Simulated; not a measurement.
## K$_{2}$OsBr$_{6}$: single-point calculation (part 2 of 3)

Continued. System: K$_{2}$OsBr$_{6}$ (Fm-3m, 9 atoms in the cell). Method: DFT PBE+U, scalar-relativistic, plane waves, PAW, Ueff = 5 eV on Os atom 3 d, spin-polarised; cutoff 420 eV, 3×3×3 k-mesh, Gaussian smearing of 0.05 eV, collinear spins. The structure was built on a prototype by a generator; it need not be a known phase. It belongs to a series of runs on one base structure; here: random orbitals: harmonics, high filling.

Geometry of the input (Å; fractional positions):
```
0.0000  5.1500  5.1500
5.1500  0.0000  5.1500
5.1500  5.1500  0.0000
K  0.2500  0.2500  0.2500
K  0.7500  0.7500  0.7500
Os 0.0000  0.0000  0.0000
Br 0.7550  0.2450  0.2450
Br 0.2450  0.7550  0.7550
Br 0.2450  0.7550  0.2450
Br 0.7550  0.2450  0.7550
Br 0.2450  0.2450  0.7550
Br 0.7550  0.7550  0.2450
```

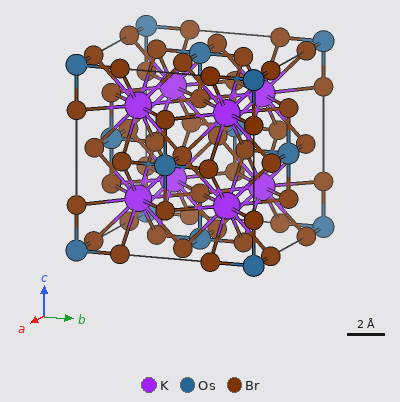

Figure 1. The structure (ball-and-stick view of the cell 4 times as large as that of the calculation, set on its symmetry axes, seen slightly off an axis).

**The program's output, continued**
```
SCF iter   1: F=—  HF=-31161.838399 eV  |F-HF|=—  |Δ(HF+E_count)|=         —  Δρ=2.92e-2 (↑2.88e-2 ↓2.92e-2)  dr2=8.28e0  dr2_m=1.27e0  M=4.000 μB ∫|m|=4.295 μB  β_m=0.30  ethr=3.10e-3  ⟨swp⟩=12.9  Hψ=3183  notcnv=0  defer=2
preconditioner: auto → Resta (q_TF=auto, 2.204 Å⁻¹)  ε∞=3.9  [insulator: Δε(μ)=0.426 eV  Ē_g=9.453 eV  σ=0.050 eV  W_gap=0.63  n_scr=58 (ndim 8)  ℏωp=16.2 eV  f_vac=0.001  D(μ)=10.46/eV (n_scr^D=64)  ε∞_Penn≈3.9]
spin=Collinear: Resta preconditioning applied to the charge; magnetization (m = ρ↑ − ρ↓) channel mixes plain (no charge-response kernel on spin).
SCF iter   2: F=—  HF=-31160.259682 eV  |F-HF|=—  |Δ(HF+E_count)|=    1.58e0  Δρ=2.11e-2 (↑1.83e-2 ↓2.11e-2)  dr2=3.54e0  dr2_m=6.27e-1  M=4.000 μB ∫|m|=4.303 μB  β_m=0.30  ethr=3.10e-3  ⟨swp⟩=3.0  Hψ=1311  notcnv=0  defer=73
SCF iter   3: F=—  HF=-31158.942487 eV  |F-HF|=—  |Δ(HF+E_count)|=    1.32e0  Δρ=1.40e-2 (↑1.05e-2 ↓1.40e-2)  dr2=6.04e-1  dr2_m=3.22e-1  M=4.000 μB ∫|m|=4.278 μB  β_m=0.30  ethr=3.10e-3  ⟨swp⟩=3.8  Hψ=1219  notcnv=0  defer=70
SCF iter   4: F=—  HF=-31158.768348 eV  |F-HF|=—  |Δ(HF+E_count)|=   1.74e-1  Δρ=9.44e-3 (↑9.44e-3 ↓8.28e-3)  dr2=1.11e-1  dr2_m=1.76e-1  M=4.000 μB ∫|m|=4.323 μB  β_m=1.00  ethr=7.95e-4  ⟨swp⟩=3.2  Hψ=1141  notcnv=0  defer=63
SCF iter   5: F=—  HF=-31158.838438 eV  |F-HF|=—  |Δ(HF+E_count)|=   7.01e-2  Δρ=2.17e-3 (↑2.17e-3 ↓2.05e-3)  dr2=4.68e-2  dr2_m=9.06e-4  M=4.000 μB ∫|m|=4.388 μB  β_m=1.00  ethr=1.46e-4  ⟨swp⟩=2.6  Hψ=1056  notcnv=0  defer=63
SCF iter   6: F=—  HF=-31158.826508 eV  |F-HF|=—  |Δ(HF+E_count)|=   1.19e-2  Δρ=7.86e-4 (↑6.68e-4 ↓7.86e-4)  dr2=1.07e-2  dr2_m=5.73e-5  M=4.000 μB ∫|m|=4.393 μB  β_m=0.30  ethr=6.16e-5  ⟨swp⟩=2.1  Hψ=976  notcnv=0  defer=63
SCF iter   7: F=—  HF=-31158.824054 eV  |F-HF|=—  |Δ(HF+E_count)|=   2.45e-3  Δρ=4.89e-4 (↑4.89e-4 ↓4.55e-4)  dr2=1.61e-3  dr2_m=1.58e-5  M=4.000 μB ∫|m|=4.399 μB  β_m=1.00  ethr=1.41e-5  ⟨swp⟩=2.0  Hψ=725  notcnv=0  defer=63
SCF iter   8: F=—  HF=-31158.824312 eV  |F-HF|=—  |Δ(HF+E_count)|=   2.58e-4  Δρ=7.58e-5 (↑7.58e-5 ↓6.16e-5)  dr2=3.88e-5  dr2_m=1.41e-6  M=4.000 μB ∫|m|=4.400 μB  β_m=0.30  ethr=2.12e-6  ⟨swp⟩=2.0  Hψ=920  notcnv=0  defer=63
SCF iter   9: F=—  HF=-31158.823804 eV  |F-HF|=—  |Δ(HF+E_count)|=   5.08e-4  Δρ=5.69e-5 (↑5.69e-5 ↓4.24e-5)  dr2=2.09e-5  dr2_m=7.64e-7  M=4.000 μB ∫|m|=4.399 μB  β_m=0.30  ethr=5.10e-8  ⟨swp⟩=2.1  Hψ=984  notcnv=0  defer=63
SCF iter  10: F=—  HF=-31158.823671 eV  |F-HF|=—  |Δ(HF+E_count)|=   1.34e-4  Δρ=2.40e-5 (↑2.40e-5 ↓1.86e-5)  dr2=2.21e-6  dr2_m=7.09e-7  M=4.000 μB ∫|m|=4.399 μB  β_m=0.30  ethr=2.75e-8  ⟨swp⟩=2.0  Hψ=974  notcnv=0  defer=63
Mixer restart at iter 10: flushing history
spin-set hold released at iteration 10 (settled: charge residual and site-moment steps within their bounds): the magnetisation degrees of freedom join the quasi-Newton model from the next iteration; the mixer history was flushed
SCF iter  11: F=—  HF=-31158.823587 eV  |F-HF|=—  |Δ(HF+E_count)|=   8.38e-5  Δρ=1.81e-5 (↑1.72e-5 ↓1.81e-5)  dr2=1.17e-6  dr2_m=5.66e-7  M=4.000 μB ∫|m|=4.399 μB  β_m=0.65  ethr=2.91e-9  ⟨swp⟩=2.0  Hψ=877  notcnv=0  defer=63
SCF iter  12: F=—  HF=-31158.823510 eV  |F-HF|=—  |Δ(HF+E_count)|=   7.70e-5  Δρ=1.07e-5 (↑1.07e-5 ↓3.62e-6)  dr2=6.77e-7  dr2_m=6.74e-8  M=4.000 μB ∫|m|=4.398 μB  β_m=0.60  ethr=1.54e-9  ⟨swp⟩=2.3  Hψ=1044  notcnv=0  defer=63
SCF iter  13: F=—  HF=-31158.823510 eV  |F-HF|=—  |Δ(HF+E_count)|=   8.39e-8  Δρ=4.06e-6 (↑3.08e-6 ↓4.06e-6)  dr2=1.27e-7  dr2_m=2.15e-8  M=4.000 μB ∫|m|=4.398 μB  β_m=0.66  ethr=8.91e-10  ⟨swp⟩=2.0  Hψ=842  notcnv=0  defer=63
SCF iter  14: F=—  HF=-31158.823510 eV  |F-HF|=—  |Δ(HF+E_count)|=   1.02e-7  Δρ=1.71e-6 (↑1.59e-6 ↓1.71e-6)  dr2=3.42e-8  dr2_m=3.63e-9  M=4.000 μB ∫|m|=4.398 μB  β_m=0.66  ethr=1.67e-10  ⟨swp⟩=2.0  Hψ=656  notcnv=0  defer=63
Mixer restart at iter 14: flushing history
SCF iter  15: F=—  HF=-31158.825249 eV  |F-HF|=—  |Δ(HF+E_count)|=         —  Δρ=2.62e-6 (↑1.12e-6 ↓2.62e-6)  dr2=6.06e-8  dr2_m=5.76e-9  M=4.000 μB ∫|m|=4.398 μB  β_m=0.66  ethr=4.50e-11  ⟨swp⟩=2.0  Hψ=677  notcnv=0  defer=63
SCF iter  16: F=—  HF=-31161.658567 eV  |F-HF|=—  |Δ(HF+E_count)|=    2.83e0  Δρ=4.76e-3 (↑2.93e-4 ↓4.76e-3)  dr2=1.68e-1  dr2_m=1.56e-2  M=4.000 μB ∫|m|=4.259 μB  β_m=0.02  ethr=4.50e-11  ⟨swp⟩=31.9  Hψ=8916  notcnv=0
SCF iter  17: F=—  HF=-31161.670577 eV  |F-HF|=—  |Δ(HF+E_count)|=   1.20e-2  Δρ=4.60e-3 (↑3.47e-4 ↓4.60e-3)  dr2=1.52e-1  dr2_m=1.50e-2  M=4.000 μB ∫|m|=4.257 μB  β_m=0.01  ethr=4.50e-11  ⟨swp⟩=5.2  Hψ=2115  notcnv=0
SCF iter  18: F=—  HF=-31161.673371 eV  |F-HF|=—  |Δ(HF+E_count)|=   2.79e-3  Δρ=4.37e-3 (↑3.92e-4 ↓4.37e-3)  dr2=1.32e-1  dr2_m=1.39e-2  M=4.000 μB ∫|m|=4.256 μB  β_m=0.03  ethr=4.50e-11  ⟨swp⟩=5.0  Hψ=2018  notcnv=0
SCF iter  19: F=—  HF=-31161.676913 eV  |F-HF|=—  |Δ(HF+E_count)|=   3.54e-3  Δρ=3.79e-3 (↑8.79e-4 ↓3.79e-3)  dr2=7.37e-2  dr2_m=1.31e-2  M=4.000 μB ∫|m|=4.259 μB  β_m=0.05  ethr=4.50e-11  ⟨swp⟩=6.0  Hψ=2376  notcnv=0
SCF iter  20: F=—  HF=-31161.706979 eV  |F-HF|=—  |Δ(HF+E_count)|=   3.01e-2  Δρ=3.32e-3 (↑1.58e-3 ↓3.32e-3)  dr2=3.47e-2  dr2_m=1.33e-2  M=4.000 μB ∫|m|=4.252 μB  β_m=0.09  ethr=4.50e-11  ⟨swp⟩=6.0  Hψ=2433  notcnv=0
SCF iter  21: F=—  HF=-31161.831736 eV  |F-HF|=—  |Δ(HF+E_count)|=   1.25e-1  Δρ=3.93e-3 (↑1.40e-3 ↓3.93e-3)  dr2=6.23e-2  dr2_m=1.63e-2  M=4.000 μB ∫|m|=4.241 μB  β_m=0.23  ethr=4.50e-11  ⟨swp⟩=5.9  Hψ=2109  notcnv=0
SCF iter  22: F=—  HF=-31162.102892 eV  |F-HF|=—  |Δ(HF+E_count)|=   2.71e-1  Δρ=5.43e-3 (↑1.42e-3 ↓5.43e-3)  dr2=1.23e-1  dr2_m=2.83e-2  M=3.995 μB ∫|m|=4.204 μB  β_m=0.63  ethr=4.50e-11  ⟨swp⟩=7.1  Hψ=2636  notcnv=0  defer=7
SCF iter  23: F=—  HF=-31162.148753 eV  |F-HF|=—  |Δ(HF+E_count)|=   4.59e-2  Δρ=2.19e-3 (↑1.40e-3 ↓2.19e-3)  dr2=3.99e-3  dr2_m=7.56e-3  M=3.997 μB ∫|m|=4.165 μB  β_m=0.82  ethr=4.50e-11  ⟨swp⟩=7.2  Hψ=3153  notcnv=0  defer=44
SCF iter  24: F=—  HF=-31162.162578 eV  |F-HF|=—  |Δ(HF+E_count)|=   1.38e-2  Δρ=5.29e-4 (↑2.92e-4 ↓5.29e-4)  dr2=3.83e-4  dr2_m=3.59e-4  M=3.992 μB ∫|m|=4.129 μB  β_m=0.91  ethr=4.50e-11  ⟨swp⟩=6.8  Hψ=2698  notcnv=0  defer=45
SCF iter  25: F=—  HF=-31162.163756 eV  |F-HF|=—  |Δ(HF+E_count)|=   1.18e-3  Δρ=1.29e-4 (↑1.02e-4 ↓1.29e-4)  dr2=9.20e-5  dr2_m=1.66e-5  M=3.997 μB ∫|m|=4.123 μB  β_m=0.89  ethr=4.50e-11  ⟨swp⟩=5.8  Hψ=2253  notcnv=0  defer=45
SCF iter  26: F=—  HF=-31162.163817 eV  |F-HF|=—  |Δ(HF+E_count)|=   6.11e-5  Δρ=5.16e-5 (↑4.41e-5 ↓5.16e-5)  dr2=1.19e-5  dr2_m=3.47e-6  M=3.999 μB ∫|m|=4.122 μB  β_m=0.95  ethr=4.50e-11  ⟨swp⟩=4.5  Hψ=1858  notcnv=0  defer=45
SCF iter  27: F=—  HF=-31162.163831 eV  |F-HF|=—  |Δ(HF+E_count)|=   1.39e-5  Δρ=1.70e-5 (↑1.70e-5 ↓7.02e-6)  dr2=1.20e-6  dr2_m=1.99e-7  M=3.999 μB ∫|m|=4.122 μB  β_m=0.97  ethr=4.50e-11  ⟨swp⟩=4.0  Hψ=1646  notcnv=0  defer=45
SCF iter  28: F=—  HF=-31162.163832 eV  |F-HF|=—  |Δ(HF+E_count)|=   4.96e-7  Δρ=1.80e-5 (↑1.80e-5 ↓2.21e-6)  dr2=1.10e-6  dr2_m=2.14e-7  M=3.999 μB ∫|m|=4.123 μB  β_m=0.99  ethr=4.50e-11  ⟨swp⟩=3.0  Hψ=1181  notcnv=0  defer=45
SCF iter  29: F=—  HF=-31162.163832 eV  |F-HF|=—  |Δ(HF+E_count)|=   4.88e-7  Δρ=1.42e-5 (↑1.42e-5 ↓1.90e-6)  dr2=6.92e-7  dr2_m=1.33e-7  M=3.999 μB ∫|m|=4.123 μB  β_m=0.99  ethr=4.50e-11  ⟨swp⟩=3.2  Hψ=1306  notcnv=0  defer=45
SCF iter  30: F=—  HF=-31162.163833 eV  |F-HF|=—  |Δ(HF+E_count)|=   6.19e-7  Δρ=6.37e-6 (↑6.37e-6 ↓1.49e-6)  dr2=1.66e-7  dr2_m=2.62e-8  M=3.999 μB ∫|m|=4.123 μB  β_m=1.00  ethr=4.50e-11  ⟨swp⟩=3.9  Hψ=1558  notcnv=0  defer=45
SCF iter  31: F=-31162.163833 eV  HF=-31162.163833 eV  |F-HF|=9.86e-9  |Δ(HF+E_count)|=   1.45e-7  Δρ=1.13e-6 (↑1.06e-6 ↓1.13e-6)  dr2=2.38e-8  dr2_m=1.32e-9  M=3.999 μB ∫|m|=4.123 μB  ethr=4.50e-11  ⟨swp⟩=18.5  Hψ=4930  notcnv=0
WARN: hamiltonian.hubbard: on 1 of 2 specified blocks the occupation matrix of this SCF's result fails the test of the specified filling. At site 2 ↑ (sites count from 0 in the list of atoms of the cell that this SCF solves) the least filled combination of the orbitals specified full has occupation 0.861, and the fullest combination of the orbitals specified empty has occupation 0.996; the filling counts as kept where the first is at least 0.75 and exceeds the second by more than 0.25. The state of this SCF's result may not hold the specified filling, though these bounds can also misjudge a state that does. This warning does not say which state is lower in energy, or whether the specified filling is a self-consistent state at all; see hamiltonian.hubbard.sites[].starting_ns, Limitations, and scf.initial_density.shell_occupations in the input reference
SCF 1 converged in 31 iterations: F = -31162.163833 eV  dr2 = 2.38e-8
  greatest PAW one-centre occupation: 1.000 electrons in one spin orbital (limit 2), on the Os atom at site 2 (counted from 0), in its partial waves of l = 1
SCF converged after 31 iterations
Magnetization: 3.9994 μB (39.9997 up, 36.0003 down)
Absolute magnetization: 4.1230 μB (∫|ρ↑−ρ↓|, with the PAW one-centre terms)
Spin contamination: 0.0746 ħ² per cell (⟨S²⟩ above its minimum at these occupations)
Per-site moments (μB) at R_I (Å): [(0.005350793006800142, 1.5023097187841303), (0.005350793006800259, 1.5023097187841303), (2.75640437854448, 1.04094343266375), (0.06012997098474609, 1.0409434326637501), (0.06012997098474621, 1.04094343266375), (0.06005782405783733, 1.0409434326637501), (0.06005782405783728, 1.04094343266375), (0.06005782405783724, 1.0409434326637501), (0.06005782405783729, 1.04094343266375)]
Free energy (F): -31162.163833 eV
Harris-Foulkes:  -31162.163833 eV  (|F-HF|=9.86e-9)
Internal energy: -31162.150703 eV  (E = F + TS)
E sigma→0 (E₀):  -31162.157268 eV
Entropy (-TS):   -0.013130 eV (-1.459 meV/atom)
Fermi energy:    5.350161 eV
--- Per-component energies (eV) ---
  E_band       = -691.486493
  E_kinetic    = 1872.562604
  E_local      = -5030.034882  (includes V_loc(G=0)·N_el)
  E_nonlocal   = 446.260730
  E_hartree    = 1800.054770
  E_xc         = -2122.750663
  E_vxc        = -1233.385521  (∫ρ·V_xc dr)
  E_hubbard    = 2.947537  (on-site DFT+U / exact-exchange correction)
  E_vhub       = -9.563295  (the Hubbard potential's part of the band-sum identity)
  E_paw        = -24056.140026  (= ΣΔE_a)
  E_vpaw       = -337.441833  (= ΣTr[D̂ρ^β])
  E_aug_tail   = -0.000088  (compensation charges beyond the density's cutoff)
  E_ewald      = -4075.050684
  E_smearing   = -0.013130  (= −TS)
  E_closure    = 0.000000  (closes the sum)
  Σ components = -31162.163833   (vs F -31162.163833, Δ=0.00e0)
--- Specified on-site occupations, and those of the state reported ---
  electrons in the specified blocks: 4.0000 specified, 6.1833 found
  site 2 (l=d) ↑: largest change of an orbital's occupation 0.9756; electrons 3.9000 specified, 4.7079 found; spectral distance 0.8488
  site 2 (l=d) ↓: largest change of an orbital's occupation 0.4601; electrons 0.1000 specified, 1.4754 found; spectral distance 0.7018
--- Forces (eV/Å), atoms counted from 1 ---
  atom   1  K      0.00000000     0.00000000    -0.00000000
  atom   2  K      0.00000000     0.00000000     0.00000000
  atom   3  Os     0.00000000    -0.00000000     0.00000000
  atom   4  Br     0.79621678    -0.00000000     0.00000000
  atom   5  Br    -0.79621678     0.00000000    -0.00000000
  atom   6  Br     0.00000000     0.79546075     0.00000000
  atom   7  Br     0.00000000    -0.79546075     0.00000000
  atom   8  Br     0.00000000     0.00000000     0.79546075
  atom   9  Br     0.00000000    -0.00000000    -0.79546075
  max |Σ_I F_I| component: 2.22e-16 eV/Å
--- Stress (GPa, compression-positive) ---
        3.662540       0.000000       0.000000
        0.000000       3.659735      -0.000000
        0.000000      -0.000000       3.659735
  P = ⅓ Tr σ = 3.6607 GPa (36.607 kbar)
--- Band table (eV; the first three rows and the last of 12) ---
  k-point 0 ↑: bands = ["-83.7014", "-43.3071", "-43.3071", "-43.3069", "-25.1967", "-25.1954", "-10.7873", "-10.0708", "-10.0707", "-10.0061", "-10.0061", "-10.0058", "-8.6924", "-8.6924", "-8.6924", "-8.6762", "-8.6762", "-8.6762", "-2.2830", "-2.2829", "-2.2829", "-1.7407", "-1.7152", "-1.7147", "0.4652", "0.4652", "0.4653", "1.8317", "1.8318", "1.8318", "2.5105", "2.5106", "2.5106", "3.0469", "3.0469", "3.0470", "3.4570", "3.4571", "3.4571", "5.7069", "5.7070", "7.7550", "7.9547", "8.8728", "9.5496", "9.5497", "10.1126", "10.1126", "10.1126"]
  k-point 1 ↑: bands = ["-83.7014", "-43.3071", "-43.3071", "-43.3069", "-25.1964", "-25.1958", "-10.6896", "-10.1701", "-10.1458", "-10.1457", "-9.9414", "-9.9412", "-8.6795", "-8.6795", "-8.6704", "-8.6704", "-8.6572", "-8.6552", "-2.2792", "-2.2595", "-2.2594", "-1.8360", "-1.8355", "-1.3691", "0.2434", "0.9305", "0.9305", "1.7275", "1.8194", "1.8194", "2.3215", "2.4329", "2.4330", "2.7014", "2.9138", "2.9139", "3.0652", "3.0653", "3.2083", "5.3642", "5.3643", "8.7128", "9.0391", "9.5715", "10.2507", "10.2507", "10.3107", "10.9592", "10.9592"]
  k-point 2 ↑: bands = ["-83.7014", "-43.3071", "-43.3071", "-43.3069", "-25.1963", "-25.1959", "-10.6712", "-10.2514", "-10.0638", "-10.0373", "-10.0373", "-10.0027", "-8.6752", "-8.6742", "-8.6742", "-8.6579", "-8.6579", "-8.6418", "-2.3006", "-2.2374", "-2.2374", "-2.0555", "-1.7181", "-1.2040", "0.6779", "0.6779", "0.9660", "1.7034", "1.8561", "1.8561", "2.0240", "2.2849", "2.6233", "2.6233", "2.7992", "2.7992", "2.9585", "2.9585", "3.4377", "4.5873", "5.6948", "9.0465", "9.3809", "9.9530", "10.1692", "10.7144", "11.1289", "11.1289", "11.1651"]
```

Timing: the run behind this (9 atoms in its input) needed 13 s of wall time on 4 threads of Arm Neoverse V1, with a peak memory of 0.8 GiB. The command was `dft run input.yaml --threads 4 --pin off --max-ram 6144MiB --backend cpu --events-out ev --progress --plain --runs-dir out`. The host was shared, and the program was a development build.
